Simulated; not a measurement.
Geometry relaxation of GaN (part 4 of 4)

The same run, continued: GaN (P4₃2₁2, 8 atoms in the cell); DFT, PBE, plane waves, PAW, no spin polarisation; cutoff 420 eV, 1×1×1 k-mesh, Gaussian smearing of 0.02 eV. The structure was made by a generator, so it may or may not be a known phase. Some settings of this run were made unusual or wrong on purpose.

Geometry of the input (Å; fractional positions):
```
5.5677  0.0000  0.0000
0.0000  5.5677  0.0000
0.0000  0.0000  3.0072
Ga 0.1701  0.1701  0.5000
Ga 0.8299  0.8299  0.0000
Ga 0.3299  0.6701  0.2500
Ga 0.6701  0.3299  0.7500
N  0.8324  0.1676  0.2500
N  0.1676  0.8324  0.7500
N  0.6676  0.6676  0.5000
N  0.3324  0.3324  0.0000
```

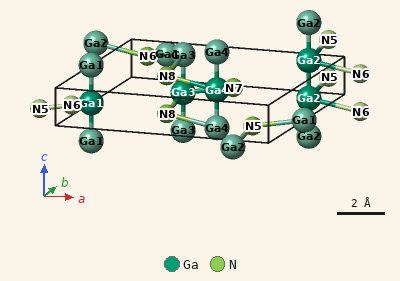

*The geometry at step 43 of the log (ball-and-stick view of the cell of the calculation, seen slightly off an axis; neighbours outside the cell are drawn fainter; atoms are numbered from 1 in the order of the input).*

**Diagnosis**

This input holds a deliberate fault: one k-point for a small cell (`kpoints.mp_grid.grid`). One point cannot sample the zone of a small cell. The program still converged, but the numbers can't be taken as results for the intended system.

The run behind this (8 atoms in its input) took 39 s (wall time) on one thread of Arm Neoverse V2, with a peak memory of 0.33 GiB. Launch command: `dft run input.yaml --threads 1 --pin off --max-ram 2560MiB --backend cpu --events-out ev --progress --plain --runs-dir out`. The host was shared, and the program was a development build.
